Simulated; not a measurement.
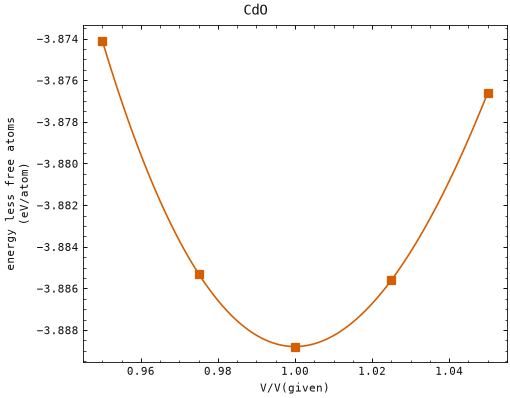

The plot gives the computed energy less free atoms against V/V(given) for CdO, space group Fm-3m (No. 225) (cell built by us, not taken from a database).

The given structure:
```cif
data_structure
_symmetry_space_group_name_H-M 'P 1'
_symmetry_Int_Tables_number 1
_cell_length_a 3.3714
_cell_length_b 3.3714
_cell_length_c 3.3714
_cell_angle_alpha 60.000
_cell_angle_beta 60.000
_cell_angle_gamma 60.000
_cell_volume 27.10
loop_
_atom_site_label
_atom_site_type_symbol
_atom_site_fract_x
_atom_site_fract_y
_atom_site_fract_z
_atom_site_occupancy
Cd1 Cd 0.00000 0.00000 0.00000 1
O1 O 0.50000 0.50000 0.50000 1
```

How it was computed, with an electronic-structure code: periodic Kohn-Sham DFT of a crystal at fixed atoms, scaled to the stated factor times the given cell; pressure positive in compression, energy less spherical unpolarised free atoms. Level: PBE.

- method: all-electron LAPW
- relativity: scalar
- k mesh: 16×16×16
- occupations: Fermi–Dirac
- smearing width: 0.08 eV
- basis error target: 1 (meV/atom)
- nucleus: Gaussian

V(given) is 13.55 Å³/atom.

From this curve and the settings, what does the calculation give for the pressure at the same points?

The pressure falls from 7.3 GPa at V/V(given) 0.950 to −5.5 GPa at 1.050, and changes sign near 1.000.

```csv
V/V(given),pressure (GPa)
0.950,7.3
0.975,3.4
1.000,0.0
1.025,-2.9
1.050,-5.5
```

Cost: 5 timed runs behind this (inputs of 2 atoms) needed 24 to 32 s of wall time each (median 26 s), on one thread of Intel Xeon Platinum 8259CL (Skylake/Cascade Lake). Launch command: `dft run input.yaml --threads 1 --pin off --max-ram 2048MiB --backend cpu --events-out ev --progress --plain --runs-dir out`. The hosts were shared, and the program was a development build.
